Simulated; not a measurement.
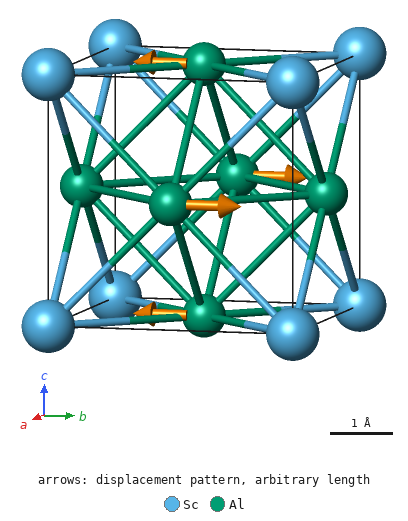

One vibrational mode of crystalline ScAl3 (a generated structure) at the zone centre. Displacements are drawn as orange arrows; their common scale and sign are arbitrary. A ball-and-stick model of the cell of the calculation, seen slightly off an axis.

Computed with DFT PBE, scalar-relativistic, plane waves, PAW.

Input
```yaml
crystal:
  lattice:
    - [4.1080524653, 0.0, 0.0]
    - [0.0, 4.1080524653, 0.0]
    - [0.0, 0.0, 4.1080524653]
  atoms:
    - { symbol: Sc, position: [0.0, 0.0, 0.0] }
    - { symbol: Al, position: [0.0, 0.5, 0.5] }
    - { symbol: Al, position: [0.5, 0.0, 0.5] }
    - { symbol: Al, position: [0.5, 0.5, 0.0] }
basis:
  ecutwfc: 420
kpoints:
  mp_grid: { grid: [12, 12, 12] }
hamiltonian:
  xc: pbe
scf:
  occupations: { method: fermi_dirac, width: 0.15 }
output:
  eigenvalues: true
phonons:
  method: dfpt
  eigenvectors: true
  qmesh: [2, 2, 2]
  temperatures: { t_max: 1000, t_step: 100 }
  qpath:
    path:
      - [[0.0, 0.0, 0.0], [0.0, 0.5, 0.0], [0.5, 0.5, 0.0], [0.0, 0.0, 0.0], [0.5, 0.5, 0.5], [0.0, 0.5, 0.0]]
      - [[0.5, 0.5, 0.5], [0.5, 0.5, 0.0]]
    npoints: 8
```

Command:
```bash
dft run input.yaml --threads 1 --pin off --max-ram 2560MiB --backend cpu --events-out ev --progress --plain --runs-dir out
```

The frequencies depend somewhat on the k-mesh and the smearing.

What mode is this, and where does it lie in the spectrum?

This is the T₂u mode (triply degenerate; one member of the set is drawn) at 251 cm⁻¹, optical level 2 of 3, counted from below, silent by symmetry (neither infrared- nor Raman-active). The Sc atoms stay at rest; atoms of one kind move against one another, with no net shift of their sublattice.

Timing: a run of the PBE phonon calculation behind this needed 11 min of wall time on one thread of Intel Xeon Platinum 8259CL (Skylake/Cascade Lake), with a peak memory of 1.2 GiB. The host was shared, so the time is rough. The program was a development build.
